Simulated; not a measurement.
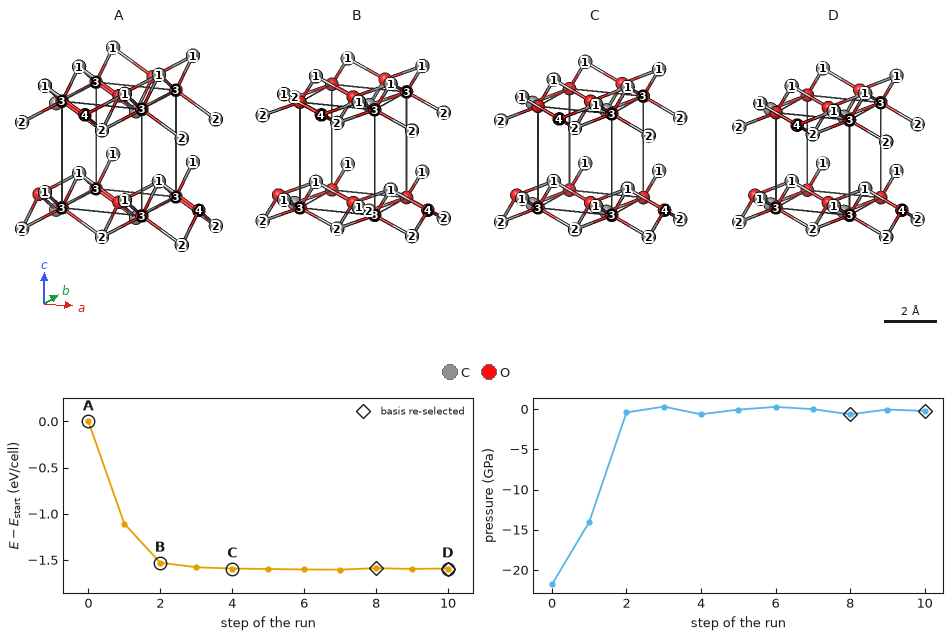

Frames of a relaxation of solid CO (built on the litharge_129 type) (coarse preliminary run), marked on the history of the run. Style: ball-and-stick. Shown: the cell of the calculation, slightly off an axis.

Case: litharge type (P4/nmm, No. 129).

These are results of DFT PBE, scalar-relativistic, plane waves, PAW, not measurements. Set-up: plane-wave cutoff 420 eV; k-point mesh 6 × 6 × 4; occupations gaussian; smearing width 0.1 eV; no spin polarisation; cell and atoms relaxed; force threshold 0.04 eV/Å; at most 70 steps.

Describe the path.

The largest moves relative to the cell, 0.18 Å, are those of C1 and C2. C1 goes along −c. O stays in place. Cell: a = b 3.392 → 3.122 Å (−8.0 %), c 4.286 → 3.826 Å (−10.7 %). Volume −24.4 %. Among the contacts that change: C1–O3 1.973 → 1.720 Å. The space group stays P4/nmm (No. 129). After 8 accepted moves (10 points after the start) the energy has fallen by 1.592 eV per cell of the calculation. The largest force component goes from 3.1 to 0.00054 eV/Å. Pressure: −21.80 GPa at the start and −0.23 GPa at the end. At 2 points the geometry stayed and the basis and grid were re-selected for the new cell (energy shift of 15.8 meV per cell of the calculation at most each time). Energy changes below include the shifts from bases selected anew. From step 0 to 2: C atoms move most (0.32 Å), volume −13.4 %, energy −1.530 eV per cell of the calculation. From step 2 to 4: C atoms move most (0.07 Å), volume −6.0 %, energy −63.3 meV per cell of the calculation. From step 4 to 10: C atoms move most (0.04 Å), volume −7.1 %, energy +0.7 meV per cell of the calculation.

Run time: the PBE cell relaxation behind this (4 atoms in its input) took 18 s of wall time on one thread of Arm Neoverse V1, with a peak memory of 0.3 GiB. Launch command: `dft run input.yaml --threads 1 --pin off --max-ram 2560MiB --backend cpu --events-out ev --progress --plain --runs-dir out`. The host was shared with other jobs. The program was a development build.
